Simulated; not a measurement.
Run report: Ta, single-point calculation (part 2 of 2)

The same run, continued: Ta (slab, 6 atoms in the cell); DFT, PBE, all-electron LAPW, scalar-relativistic, no spin polarisation; 12×12×1 k-mesh, Fermi–Dirac smearing of 0.08 eV.

### Output, continued
```
  k-point 2: bands = ["-209.3231", "-209.3231", "-209.3194", "-209.3194", "-209.3194", "-209.3194", "-209.3039", "-209.3039", "-209.3021", "-209.3021", "-208.2927", "-208.2927", "-208.2911", "-208.2911", "-208.2692", "-208.2692", "-208.2676", "-208.2676", "-208.2675", "-208.2675", "-208.1841", "-208.1841", "-208.1687", "-208.1687", "-208.1589", "-208.1589", "-208.1589", "-208.1589", "-208.1510", "-208.1510", "-60.3004", "-60.3004", "-59.3289", "-59.3179", "-59.2213", "-59.1506", "-26.8728", "-26.8711", "-26.7550", "-26.7546", "-26.6845", "-26.6841", "-26.1068", "-26.0891", "-25.9381", "-25.9138", "-25.8988", "-25.8038", "-25.6648", "-25.6168", "-25.5912", "-25.3901", "-25.3870", "-25.3748", "-12.1917", "-12.1917", "-12.1866", "-12.1866", "-12.1851", "-12.1851", "-12.1839", "-12.1839", "-12.1812", "-12.1812", "-12.1630", "-12.1630", "-12.1590", "-12.1590", "-11.1648", "-11.1641", "-11.1640", "-11.1634", "-11.1597", "-11.1596", "-11.1560", "-11.1559", "-11.1534", "-11.1524", "-11.1517", "-11.1506", "-11.1434", "-11.1423", "-11.0690", "-11.0568", "-11.0540", "-11.0534", "-11.0523", "-11.0483", "-11.0471", "-11.0451", "-11.0349", "-11.0260", "-11.0234", "-11.0227", "-11.0221", "-11.0013", "0.9398", "1.9095", "3.2957", "4.5154", "4.6314", "4.8057", "4.8920", "5.4411", "6.2613", "7.2010", "7.6638", "7.7255", "7.7334", "7.7459", "8.2326", "8.2747", "8.3563", "8.7740", "8.8676", "9.1911", "9.4540", "10.0528", "10.0764", "10.4350", "10.5311", "10.7975", "10.9687", "11.2896", "11.7495", "11.9032", "11.9632", "12.1584", "12.3525", "12.3788", "12.7063", "13.6004", "13.7083", "13.9556"]
  k-point 27: bands = ["-209.3231", "-209.3231", "-209.3194", "-209.3194", "-209.3194", "-209.3194", "-209.3039", "-209.3039", "-209.3021", "-209.3021", "-208.2927", "-208.2927", "-208.2911", "-208.2911", "-208.2692", "-208.2692", "-208.2676", "-208.2676", "-208.2675", "-208.2675", "-208.1841", "-208.1841", "-208.1687", "-208.1687", "-208.1589", "-208.1589", "-208.1589", "-208.1589", "-208.1510", "-208.1510", "-60.2872", "-60.2872", "-59.2975", "-59.2975", "-59.1888", "-59.1888", "-26.9040", "-26.9040", "-26.9008", "-26.9008", "-26.7996", "-26.7996", "-26.2612", "-26.2612", "-26.0067", "-26.0067", "-25.8497", "-25.8497", "-25.7244", "-25.7244", "-25.6810", "-25.6810", "-25.3826", "-25.3826", "-12.1905", "-12.1905", "-12.1905", "-12.1905", "-12.1869", "-12.1869", "-12.1832", "-12.1832", "-12.1754", "-12.1754", "-12.1620", "-12.1620", "-12.1620", "-12.1620", "-11.1690", "-11.1690", "-11.1689", "-11.1689", "-11.1594", "-11.1594", "-11.1499", "-11.1499", "-11.1490", "-11.1490", "-11.1444", "-11.1444", "-11.1422", "-11.1422", "-11.0595", "-11.0595", "-11.0592", "-11.0592", "-11.0543", "-11.0543", "-11.0310", "-11.0310", "-11.0287", "-11.0287", "-11.0251", "-11.0251", "-11.0226", "-11.0226", "3.9203", "3.9203", "4.9752", "4.9752", "6.1400", "6.1400", "6.1801", "6.1801", "6.2216", "6.2216", "6.4145", "6.4145", "7.1262", "7.1262", "8.2825", "8.2825", "9.9691", "9.9691", "10.2050", "10.2050", "10.3850", "10.3850", "11.8653", "11.8653", "11.9647", "11.9647", "12.4012", "12.4012", "12.6566", "12.6566", "12.7930", "12.7930", "13.8459", "13.8459", "15.2841", "15.2841", "16.1429", "16.1429"]
--- Löwdin populations: 6 sites ---
  site symbol       q [e]
     0     Ta     72.9002
     1     Ta     72.9180
     2     Ta     72.8923
     3     Ta     72.8923
     4     Ta     72.9180
     5     Ta     72.9002
  spilling = 0.001322 (of n_electrons = 438.000000)
```

### File dos.tsv
```
# E-E_F[eV]	g_bin_mean(E)[states/eV]	N(E)
# format = dft-dos/2
# fermi_ev = 7.932037
# fermi_mp_grid = 12 12 1
# fermi_mp_shift = 0 0 0
# tetrahedron_fermi_ev = 7.901445
# g_bin_mean(E): the states in a bin one row spacing wide, centred on E, divided by that spacing. States that the method places at a single energy (under output.dos.method: tetrahedron, those of a tetrahedron whose four corners have one energy) are counted whole in the row whose bin holds that energy (on the edge of two bins, in the lower row). The sum of g_bin_mean over a run of rows, times the row spacing, is the number of states from half a spacing under the first of them to half a spacing over the last (a plain sum, not the trapezoid rule).
-14.000000	0.000000e0	1.920000e2
-13.800000	0.000000e0	1.920000e2
-13.600000	0.000000e0	1.920000e2
-13.400000	0.000000e0	1.920000e2
-13.200000	0.000000e0	1.920000e2
-13.000000	0.000000e0	1.920000e2
-12.800000	0.000000e0	1.920000e2
-12.600000	0.000000e0	1.920000e2
-12.400000	0.000000e0	1.920000e2
-12.200000	0.000000e0	1.920000e2
-12.000000	0.000000e0	1.920000e2
-11.800000	0.000000e0	1.920000e2
-11.600000	0.000000e0	1.920000e2
-11.400000	0.000000e0	1.920000e2
-11.200000	0.000000e0	1.920000e2
-11.000000	0.000000e0	1.920000e2
-10.800000	0.000000e0	1.920000e2
-10.600000	0.000000e0	1.920000e2
-10.400000	0.000000e0	1.920000e2
-10.200000	0.000000e0	1.920000e2
-10.000000	0.000000e0	1.920000e2
-9.800000	0.000000e0	1.920000e2
-9.600000	0.000000e0	1.920000e2
-9.400000	0.000000e0	1.920000e2
-9.200000	0.000000e0	1.920000e2
-9.000000	0.000000e0	1.920000e2
-8.800000	0.000000e0	1.920000e2
-8.600000	0.000000e0	1.920000e2
-8.400000	0.000000e0	1.920000e2
-8.200000	0.000000e0	1.920000e2
-8.000000	0.000000e0	1.920000e2
-7.800000	0.000000e0	1.920000e2
-7.600000	2.404514e-2	1.920000e2
-7.400000	3.093611e-1	1.920336e2
-7.200000	2.906212e-1	1.920943e2
-7.000000	3.393220e-1	1.921586e2
-6.800000	3.162476e-1	1.922240e2
-6.600000	3.335152e-1	1.922888e2
-6.400000	6.442791e-1	1.923743e2
-6.200000	7.076886e-1	1.925211e2
-6.000000	7.627674e-1	1.926696e2
-5.800000	7.716894e-1	1.928212e2
-5.600000	8.281594e-1	1.929813e2
-5.400000	8.633626e-1	1.931513e2
-5.200000	9.179839e-1	1.933283e2
-5.000000	9.997197e-1	1.935183e2
-4.800000	1.606215e0	1.937783e2
-4.600000	1.909028e0	1.941219e2
-4.400000	2.469634e0	1.945479e2
-4.200000	3.259743e0	1.951420e2
-4.000000	3.519991e0	1.958028e2
-3.800000	3.360116e0	1.965054e2
-3.600000	3.897224e0	1.972239e2
-3.400000	5.017501e0	1.981147e2
-3.200000	5.519230e0	1.991144e2
-3.000000	8.490552e0	2.005534e2
-2.800000	6.485974e0	2.021307e2
-2.600000	4.673581e0	2.033216e2
-2.400000	3.034339e0	2.039837e2
-2.200000	3.408585e0	2.045841e2
-2.000000	2.705137e0	2.052286e2
-1.800000	8.717455e0	2.063381e2
-1.600000	9.983032e0	2.077286e2
-1.400000	9.332231e0	2.101817e2
-1.200000	8.373622e0	2.119462e2
-1.000000	9.045429e0	2.135904e2
-0.800000	1.013285e1	2.155651e2
-0.600000	7.974308e0	2.174235e2
-0.400000	1.065071e1	2.192941e2
-0.200000	6.781465e0	2.210474e2
0.000000	4.472746e0	2.221370e2
0.200000	6.399843e0	2.231078e2
0.400000	1.065855e1	2.249023e2
0.600000	9.035153e0	2.269960e2
0.800000	7.976962e0	2.287254e2
1.000000	4.936953e0	2.299678e2
1.200000	3.809537e0	2.307115e2
1.400000	5.295883e0	2.317120e2
1.600000	2.942940e0	2.325637e2
1.800000	3.785391e0	2.330922e2
2.000000	9.071690e0	2.344400e2
2.200000	7.221684e0	2.360587e2
2.400000	4.529362e0	2.372729e2
2.600000	5.232853e0	2.382023e2
2.800000	4.341585e0	2.391815e2
3.000000	5.957355e0	2.401130e2
3.200000	7.841063e0	2.417096e2
3.400000	5.874331e0	2.430173e2
3.600000	5.716107e0	2.442241e2
3.800000	6.282476e0	2.451692e2
4.000000	8.294694e0	2.467714e2
4.200000	1.135024e1	2.487727e2
4.400000	1.103023e1	2.509130e2
4.600000	1.423513e1	2.535765e2
4.800000	1.009707e1	2.559829e2
5.000000	6.737188e0	2.576911e2
5.200000	5.868863e0	2.589414e2
5.400000	5.296090e0	2.599951e2
5.600000	4.800174e0	2.610651e2
5.800000	3.880861e0	2.619097e2
6.000000	4.721679e0	2.627467e2
6.200000	5.480065e0	2.637590e2
6.400000	3.867015e0	2.647757e2
6.600000	2.663615e0	2.653768e2
6.800000	2.222144e0	2.658614e2
7.000000	2.244530e0	2.662859e2
7.200000	2.726661e0	2.668017e2
7.400000	1.970245e0	2.673348e2
7.600000	7.605766e-1	2.675442e2
7.800000	8.251997e-1	2.676876e2
8.000000	8.503012e-1	2.678724e2
```

### File populations.tsv
```
# site	symbol	l	j	q
# orbitals = lowdin
# n_electrons = 438.000000
# spilling = 0.001322
# projection_atom_Ta: 1s2 2s2 2p6 3s2 3p6 3d10 4s2 4p6 4d10 4f14 5s2 5p6 5d3 6s2
0	Ta	0_1S	-	2.000000
0	Ta	0_2S	-	1.999990
0	Ta	0_3S	-	1.999868
0	Ta	0_4S	-	1.998640
0	Ta	0_5S	-	1.977752
0	Ta	0_6S	-	1.040547
0	Ta	1_2P	-	6.000000
0	Ta	1_3P	-	5.999998
0	Ta	1_4P	-	5.999896
0	Ta	1_5P	-	5.982812
0	Ta	2_3D	-	10.000000
0	Ta	2_4D	-	9.999974
0	Ta	2_5D	-	3.901406
0	Ta	3_4F	-	13.999282
1	Ta	0_1S	-	2.000000
1	Ta	0_2S	-	1.999981
1	Ta	0_3S	-	1.999757
1	Ta	0_4S	-	1.997510
1	Ta	0_5S	-	1.960053
1	Ta	0_6S	-	0.872308
1	Ta	1_2P	-	6.000000
1	Ta	1_3P	-	5.999998
1	Ta	1_4P	-	5.999892
1	Ta	1_5P	-	5.983379
1	Ta	2_3D	-	10.000000
1	Ta	2_4D	-	9.999954
1	Ta	2_5D	-	4.106513
1	Ta	3_4F	-	13.998702
2	Ta	0_1S	-	2.000000
2	Ta	0_2S	-	1.999980
2	Ta	0_3S	-	1.999750
2	Ta	0_4S	-	1.997437
2	Ta	0_5S	-	1.958890
2	Ta	0_6S	-	0.846349
2	Ta	1_2P	-	6.000000
2	Ta	1_3P	-	5.999998
2	Ta	1_4P	-	5.999889
2	Ta	1_5P	-	5.982821
2	Ta	2_3D	-	10.000000
2	Ta	2_4D	-	9.999952
2	Ta	2_5D	-	4.108525
2	Ta	3_4F	-	13.998658
3	Ta	0_1S	-	2.000000
3	Ta	0_2S	-	1.999980
3	Ta	0_3S	-	1.999750
3	Ta	0_4S	-	1.997437
3	Ta	0_5S	-	1.958890
3	Ta	0_6S	-	0.846349
3	Ta	1_2P	-	6.000000
3	Ta	1_3P	-	5.999998
3	Ta	1_4P	-	5.999889
3	Ta	1_5P	-	5.982821
3	Ta	2_3D	-	10.000000
3	Ta	2_4D	-	9.999952
3	Ta	2_5D	-	4.108525
3	Ta	3_4F	-	13.998658
4	Ta	0_1S	-	2.000000
4	Ta	0_2S	-	1.999981
4	Ta	0_3S	-	1.999757
4	Ta	0_4S	-	1.997510
4	Ta	0_5S	-	1.960053
4	Ta	0_6S	-	0.872308
4	Ta	1_2P	-	6.000000
4	Ta	1_3P	-	5.999998
4	Ta	1_4P	-	5.999892
4	Ta	1_5P	-	5.983379
4	Ta	2_3D	-	10.000000
4	Ta	2_4D	-	9.999954
4	Ta	2_5D	-	4.106513
4	Ta	3_4F	-	13.998702
5	Ta	0_1S	-	2.000000
5	Ta	0_2S	-	1.999990
5	Ta	0_3S	-	1.999868
5	Ta	0_4S	-	1.998640
5	Ta	0_5S	-	1.977752
5	Ta	0_6S	-	1.040547
5	Ta	1_2P	-	6.000000
5	Ta	1_3P	-	5.999998
5	Ta	1_4P	-	5.999896
5	Ta	1_5P	-	5.982812
5	Ta	2_3D	-	10.000000
5	Ta	2_4D	-	9.999974
5	Ta	2_5D	-	3.901406
5	Ta	3_4F	-	13.999282
```

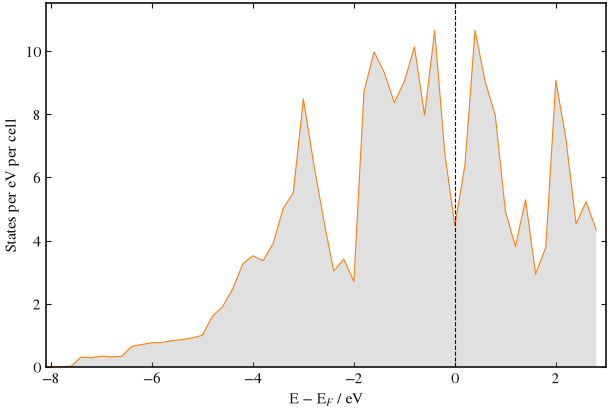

*Density of states, with energies from the Fermi level.*

There are states at the Fermi level: a metal at this level of theory.

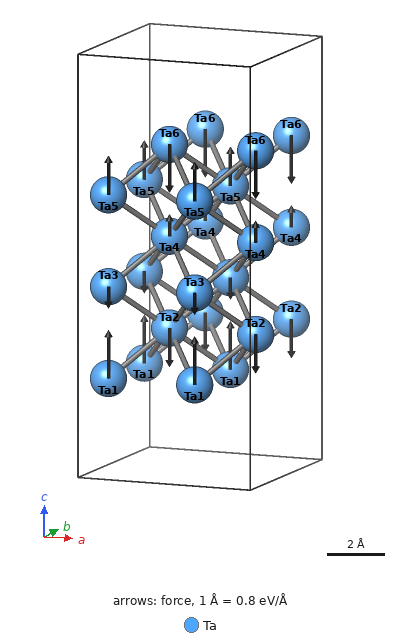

*Forces on the atoms as black arrows (ball-and-stick view of the 2 × 2 repeat of the cell, with the vacuum cut short, seen slightly off an axis; atoms are numbered from 1 in the order of the input).*

The largest act on Ta1, Ta6 (1.41 eV/Å); Ta2, Ta5 (1.14 eV/Å); Ta3, Ta4 (0.64 eV/Å). The geometry is not a stationary point of this energy.

This output came from the following input.

### The input
```yaml
crystal:
  lattice:
    - [3.3195547178, 0.0, 0.0]
    - [0.0, 3.3195547178, 0.0]
    - [0.0, 0.0, 24.2989]
  atoms:
    - { symbol: Ta, position: [0.25, 0.25, 0.3292332823] }
    - { symbol: Ta, position: [0.75, 0.75, 0.3975399694] }
    - { symbol: Ta, position: [0.25, 0.25, 0.4658466565] }
    - { symbol: Ta, position: [0.75, 0.75, 0.5341533435] }
    - { symbol: Ta, position: [0.25, 0.25, 0.6024600306] }
    - { symbol: Ta, position: [0.75, 0.75, 0.6707667177] }
kpoints:
  mp_grid: { grid: [12, 12, 1] }
scf:
  occupations: { method: fermi_dirac, width: 0.08 }
hamiltonian:
  xc: pbe
  pseudopotentials: { kind: all_electron, lapw: { basis_error: 0.001 } }
output:
  forces: true
  stress: true
  eigenvalues: true
  populations: true
  dos: { projected: true, de: 0.2, e_range: [-14, 8] }
efield:
  axis: 3
  amplitude: 0
  dipole_correction: true
```

Launch command:
```bash
dft run input.yaml --threads 2 --pin off --max-ram 5120MiB --backend cpu --events-out ev --progress --plain --runs-dir out
```

### Summary

- outcome: converged
- electrons in bands: 222
- free energy: −2547410.9473 eV
- Fermi energy: 7.932 eV
- electronic character: metal
- largest force (length of the vector): 1.407 eV/Å
- hardware: 2 threads of Arm Neoverse V2, 24 GiB of memory available, shared host
- wall time: 6.3 min (CPU time 13 min)
- peak memory: 1.5 GiB

### Notes

Spin–orbit coupling is left out, which matters for Ta.
